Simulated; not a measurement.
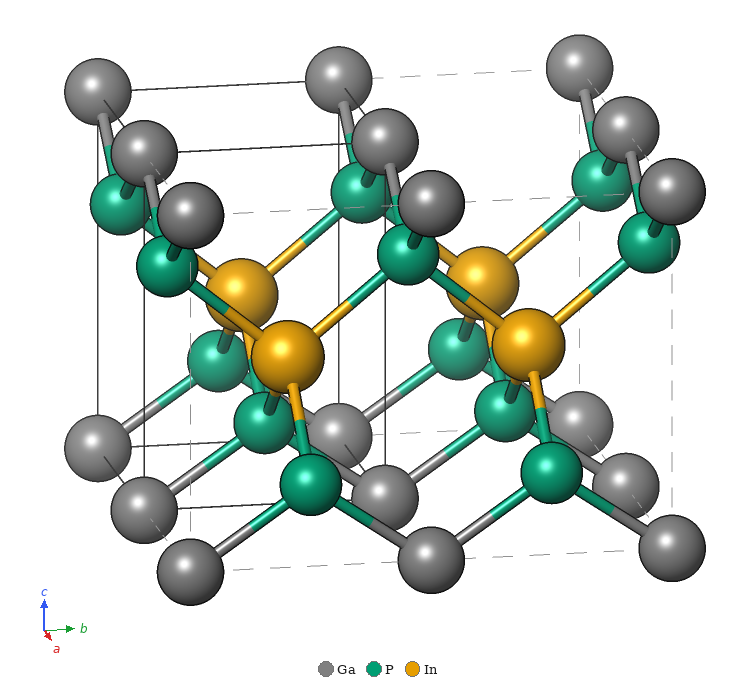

Drawn in the ball-and-stick manner and seen slightly off an axis. A 2×2×1 array of cells is drawn; the simulation cell has the solid edges.

Here is the input:
```yaml
crystal:
  lattice:
    - [3.8946115709, 0.0, 0.0]
    - [0.0, 3.8946115709, 0.0]
    - [0.0, 0.0, 5.8592618313]
  atoms:
    - { symbol: Ga, position: [0.0, 0.0, 0.0] }
    - { symbol: P, position: [0.0, 0.5, 0.2284380712] }
    - { symbol: In, position: [0.5, 0.5, 0.5] }
    - { symbol: P, position: [0.5, 0.0, 0.7715619288] }
kpoints:
  mp_grid: { grid: [6, 6, 4] }
  band_path:
    path:
      - [0.0, 0.0, 0.0]
      - [0.0, 0.5, 0.0]
      - [0.5, 0.5, 0.0]
      - [0.0, 0.0, 0.5]
      - [0.0, 0.5, 0.5]
      - [0.5, 0.5, 0.5]
    npoints: 1
hamiltonian:
  xc: pbe
scf:
  occupations: { method: fermi_dirac, width: 0.02 }
  n_extra_bands: 5
output:
  forces: true
  stress: true
  eigenvalues: true
```
Run as:
```sh
dft run input.yaml --threads 4 --pin off --max-ram 3686MiB --backend cpu --events-out ev --progress --plain --runs-dir out
```

Calculation details: DFT, PBE, plane waves, PAW; E_cut = 420 eV, a 6×6×4 mesh of k-points, Fermi-Dirac smearing of 0.02 eV, no spin polarisation.

Is the electronic structure metallic or gapped?

A semiconductor at this level, with a gap of 1.02 eV, direct.

How far is the cell from zero pressure?

The computed pressure is 4.3 GPa (compressed: it would expand). The stress isn't hydrostatic: its largest component is 5.4 GPa in size.

The initial geometry was a structure type filled with these elements by a generator (whether the compound takes this form wasn't checked). The cell was then strained or its atoms displaced on purpose. A calculation with the program used it as input.

At this level of theory the cell isn't at rest (compressed, at 4 GPa), so its distances can differ from those at equilibrium, the more so the softer the solid.

Timing: the PBE single point behind this (4 atoms in its input) needed 2.1 s of wall time on 4 threads of Arm Neoverse V2. The host was shared, so the time is rough. The program was a development build.
